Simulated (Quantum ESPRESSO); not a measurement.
## Si: single-point calculation

The run: single-point calculation of Si (P6/mmm, 2 atoms in the cell). Method and program: Kohn-Sham DFT of a periodic cell, PBE, SSSP 1.3 efficiency PBE, no spin polarisation (Quantum ESPRESSO 7.5).

The structure was built on a prototype by a generator; it need not be a known phase.

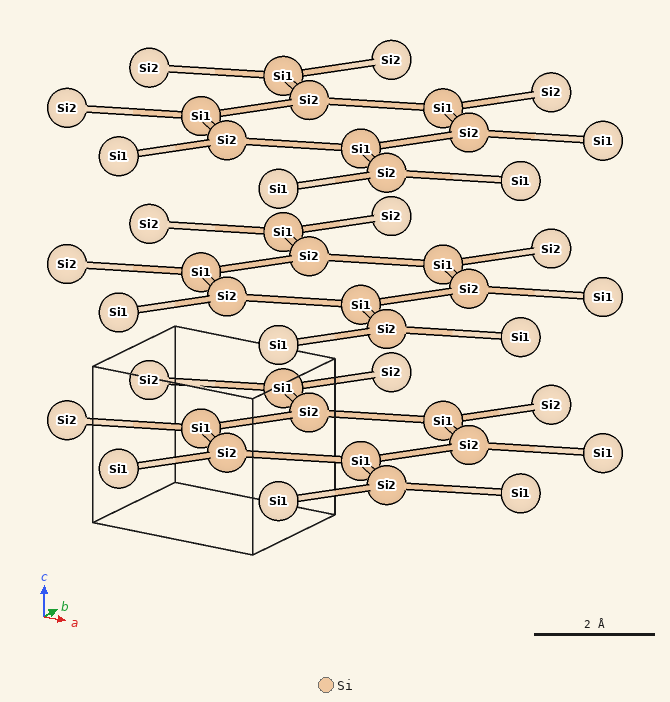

*The input geometry (ball-and-stick view of the cell of the calculation, repeated 2 × 2 × 3, seen slightly off an axis; neighbours outside the cell are drawn fainter; atoms are numbered from 1 in the order of the input).*

Near neighbours in the crystal (not all of them lie inside the picture): Si has 3 Si at 2.38 Å.

Summary

```tsv
quantity	value
outcome	converged
space group (tolerance 0.01 Å)	P6/mmm (191)
electrons treated	8
free energy	−309.9948 eV
Fermi energy	6.565 eV
gap on the k-point mesh	none (metallic)
pressure	0.01 GPa
largest force (length of the vector)	0.001 eV/Å
hardware	1 thread of Intel Xeon (Granite Rapids), 12 GiB of memory available, shared host
wall time	25 s
peak memory	0.23 GiB
```

Input file
```
&CONTROL
  calculation = 'scf'
  prefix = 'pwscf'
  outdir = './tmp'
  pseudo_dir = './pseudo'
  tprnfor = .true.
  tstress = .true.
  disk_io = 'nowf'
/
&SYSTEM
  ibrav = 0
  nat = 2
  ntyp = 1
  ecutwfc = 55
  ecutrho = 440
  nbnd = 9
  occupations = 'smearing'
  smearing = 'fd'
  degauss = 0.00367493
/
&ELECTRONS
  conv_thr = 4d-10
  electron_maxstep = 120
  mixing_beta = 0.5
/
ATOMIC_SPECIES
Si    28.0850 Si.pbe-n-rrkjus_psl.1.0.0.UPF
CELL_PARAMETERS angstrom
   4.1209500000    0.0000000000    0.0000000000
  -2.0604700000    3.5688500000    0.0000000000
   0.0000000000    0.0000000000    2.6547900000
ATOMIC_POSITIONS crystal
Si     0.3333300000    0.6666700000    0.5000000000
Si     0.6666700000    0.3333300000    0.5000000000
K_POINTS automatic
8 8 10 0 0 0
```

Command:
```bash
OMP_NUM_THREADS=1 pw.x -in pw.in > pw.out
```

What the program printed
```
This program is part of the open-source Quantum ESPRESSO suite
     for quantum simulation of materials; please cite
         "P. Giannozzi et al., J. Phys.:Condens. Matter 21 395502 (2009);
         "P. Giannozzi et al., J. Phys.:Condens. Matter 29 465901 (2017);
         "P. Giannozzi et al., J. Chem. Phys. 152 154105 (2020);
          URL
     in publications or presentations arising from this work. More details at

     Message from routine setup:
     using ibrav=0 with symmetry is DISCOURAGED, use correct ibrav instead

     G-vector sticks info
     --------------------
     sticks:   dense  smooth     PW     G-vecs:    dense   smooth      PW
     Sum        1813     925    301                40989    14435    2677

     Using Slab Decomposition

     bravais-lattice index     =            0
     lattice parameter (alat)  =       7.7875  a.u.
     unit-cell volume          =     263.4829 (a.u.)^3
     number of atoms/cell      =            2
     number of atomic types    =            1
     number of electrons       =         8.00
     number of Kohn-Sham states=            9
     kinetic-energy cutoff     =      55.0000  Ry
     charge density cutoff     =     440.0000  Ry
     scf convergence threshold =      4.0E-10
     mixing beta               =       0.5000
     number of iterations used =            8  plain     mixing
     Exchange-correlation= PBE
                           (   1   4   3   4   0   0   0)

     celldm(1)=   7.787467  celldm(2)=   0.000000  celldm(3)=   0.000000
     celldm(4)=   0.000000  celldm(5)=   0.000000  celldm(6)=   0.000000

     crystal axes: (cart. coord. in units of alat)
               a(1) = (   1.000000   0.000000   0.000000 )
               a(2) = (  -0.499999   0.866026   0.000000 )
               a(3) = (   0.000000   0.000000   0.644218 )

     reciprocal axes: (cart. coord. in units 2 pi/alat)
               b(1) = (  1.000000  0.577348 -0.000000 )
               b(2) = (  0.000000  1.154700  0.000000 )
               b(3) = (  0.000000 -0.000000  1.552270 )

     PseudoPot. # 1 for Si read from file:
     Si.pbe-n-rrkjus_psl.1.0.0.UPF
     Pseudo is Ultrasoft + core correction, Zval =  4.0
     Generated using "atomic" code by A. Dal Corso  v.5.1
     Using radial grid of 1141 points,  6 beta functions with:
                l(1) =   0
                l(2) =   0
                l(3) =   1
                l(4) =   1
                l(5) =   2
                l(6) =   2
     Q(r) pseudized with 0 coefficients

     atomic species   valence    mass     pseudopotential
     Si                4.00    28.08500     Si( 1.00)

      4 Sym. Ops., with inversion, found

   Cartesian axes

     site n.     atom                  positions (alat units)
         1        Si     tau(   1) = (  -0.0000042   0.5773536   0.3221090  )
         2        Si     tau(   2) = (   0.5000054   0.2886725   0.3221090  )

     number of k points=   204  Fermi-Dirac smearing, width (Ry)=  0.0037

     Number of k-points >= 100: set verbosity='high' to print them.

     Dense  grid:    40989 G-vectors     FFT dimensions: (  54,  54,  36)

     Smooth grid:    14435 G-vectors     FFT dimensions: (  40,  40,  24)

     Initial potential from superposition of free atoms

     starting charge       7.9989, renormalised to       8.0000
     Starting wfcs are    8 randomized atomic wfcs +    1 random wfcs

     Self-consistent Calculation

     iteration #  1     ecut=    55.00 Ry     beta= 0.50
     Davidson diagonalization with overlap
     ethr =  1.00E-02,  avg # of iterations =  6.8

     Threshold (ethr) on eigenvalues was too large:
     Diagonalizing with lowered threshold

     Davidson diagonalization with overlap
     ethr =  3.56E-04,  avg # of iterations =  3.1

     total energy              =     -22.78437469 Ry
     estimated scf accuracy    <       0.02975487 Ry

     iteration #  2     ecut=    55.00 Ry     beta= 0.50
     Davidson diagonalization with overlap
     ethr =  3.72E-04,  avg # of iterations =  1.1

     total energy              =     -22.78395348 Ry
     estimated scf accuracy    <       0.00539273 Ry

     iteration #  3     ecut=    55.00 Ry     beta= 0.50
     Davidson diagonalization with overlap
     ethr =  6.74E-05,  avg # of iterations =  2.6

     total energy              =     -22.78418129 Ry
     estimated scf accuracy    <       0.00006537 Ry

     iteration #  4     ecut=    55.00 Ry     beta= 0.50
     Davidson diagonalization with overlap
     c_bands:  1 eigenvalues not converged
     ethr =  8.17E-07,  avg # of iterations =  6.5

     total energy              =     -22.78419856 Ry
     estimated scf accuracy    <       0.00000156 Ry

     iteration #  5     ecut=    55.00 Ry     beta= 0.50
     Davidson diagonalization with overlap
     ethr =  1.95E-08,  avg # of iterations =  2.1

     total energy              =     -22.78419885 Ry
     estimated scf accuracy    <       0.00000008 Ry

     iteration #  6     ecut=    55.00 Ry     beta= 0.50
     Davidson diagonalization with overlap
     ethr =  1.06E-09,  avg # of iterations =  2.2

     total energy              =     -22.78419887 Ry
     estimated scf accuracy    <          7.3E-09 Ry

     iteration #  7     ecut=    55.00 Ry     beta= 0.50
     Davidson diagonalization with overlap
     ethr =  9.14E-11,  avg # of iterations =  2.4

     End of self-consistent calculation

     Number of k-points >= 100: set verbosity='high' to print the bands.

     the Fermi energy is     6.5648 ev

!    total energy              =     -22.78419887 Ry
     estimated scf accuracy    <          3.1E-10 Ry
     smearing contrib. (-TS)   =      -0.00045251 Ry
     internal energy E=F+TS    =     -22.78374636 Ry

     The total energy is F=E-TS. E is the sum of the following terms:
     one-electron contribution =       5.44079012 Ry
     hartree contribution      =       1.02695839 Ry
     xc contribution           =     -12.25347570 Ry
     ewald contribution        =     -16.99801917 Ry

     convergence has been achieved in   7 iterations

     Forces acting on atoms (cartesian axes, Ry/au):

     atom    1 type  1   force =     0.00001685   -0.00000986    0.00000000
     atom    2 type  1   force =    -0.00001685    0.00000986    0.00000000

     Total force =     0.000028     Total SCF correction =     0.000000

     Computing stress (Cartesian axis) and pressure

          total   stress  (Ry/bohr**3)                   (kbar)     P=        0.13
   0.00002160   0.00000014   0.00000000            3.18        0.02        0.00
   0.00000014   0.00002176   0.00000000            0.02        3.20        0.00
   0.00000000   0.00000000  -0.00004070            0.00        0.00       -5.99

=------------------------------------------------------------------------------=
   JOB DONE.
=------------------------------------------------------------------------------=
```

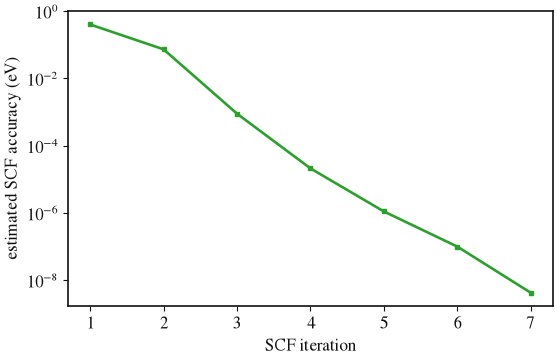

*Convergence of the self-consistent field: estimated SCF accuracy against the iteration.*

The field takes 7 iterations in all.
